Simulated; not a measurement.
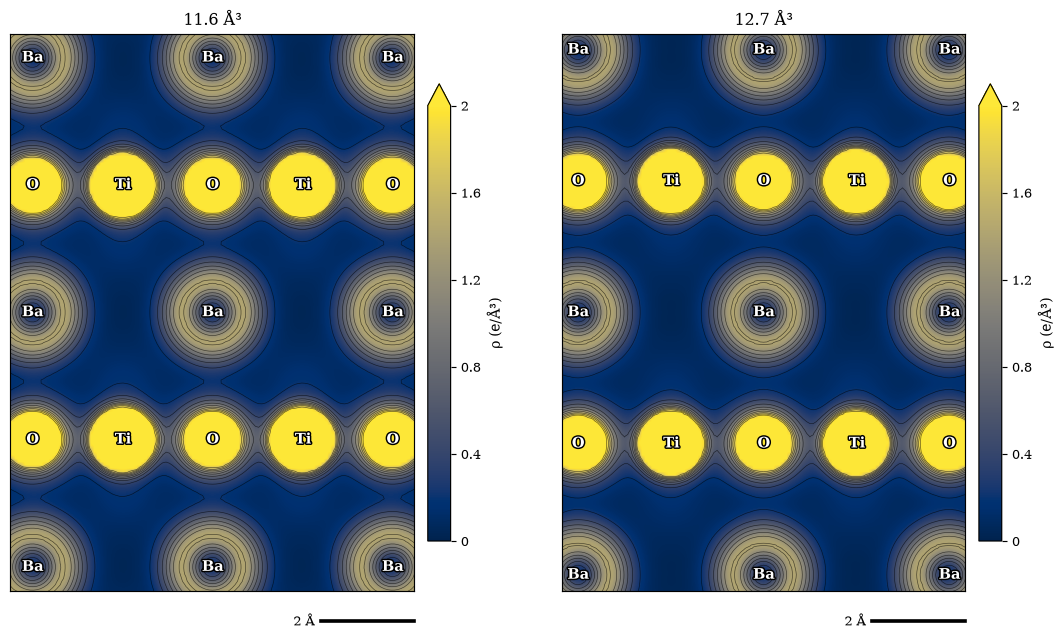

BaTiO3. The valence electron density of cells scaled evenly to different volumes (given per atom above each panel), on the (11̄0) plane of each (indices in the axes of the cell below), at one length scale and on one colour scale.

Started from the cubic perovskite prototype, which need not be the ambient phase; computed without spin polarisation.

Computed with an electronic-structure code, DFT, PBE, plane waves, PAW.

The density is the valence pseudo-density of a PAW calculation; it isn't the true density close to the nuclei.

The largest cell:

```
Ba Ti O
1.0
     3.99410    0.00000    0.00000
     0.00000    3.99410    0.00000
     0.00000    0.00000    3.99410
Ba Ti O
1 1 3
Cartesian
  0.0000 0.0000 0.0000
  1.9970 1.9970 1.9970
  1.9970 1.9970 0.0000
  1.9970 0.0000 1.9970
  0.0000 1.9970 1.9970
```

| volume (Å³/atom) | Ti–O contact in the plane (Å) | ρ at its midpoint (e/Å³) | pressure (GPa) | gap on the mesh (eV) | 
| --- | --- | --- | --- | --- |
| 11.63 | 1.937 | 0.735 | 23.0 | 2.00 | 
| 11.99 | 1.957 | ? | ? | ? | 
| 12.74 | 1.997 | 0.638 | 3.2 | 1.82 | 

Estimate the missing row, and compare with the calculation.

Answer. Over the known rows ln ρ falls by 2.36 per Å of Ti–O distance (the line through the two), which gives 0.701 e/Å³ at 1.957 Å; the calculation gives 0.701 e/Å³. For the pressure, a straight line in volume between the neighbouring rows gives 16.6 GPa; the calculation gives 15.5, lower because pressure rises ever faster on compression. For the gap on the mesh, a straight line in volume between the neighbouring rows gives 1.94 eV; the calculation gives 1.95.

Time and hardware: 3 timed runs behind this (PBE single point; inputs of 5 atoms) needed 1.1 to 1.3 s of wall time each, on 2 threads of AMD EPYC 7R13 (Zen 3). Launch command: `dft run input.yaml --threads 2 --pin off --max-ram 29491MiB --backend cpu --events-out ev --progress --plain --runs-dir out`. The hosts were shared, and the program was a development build.
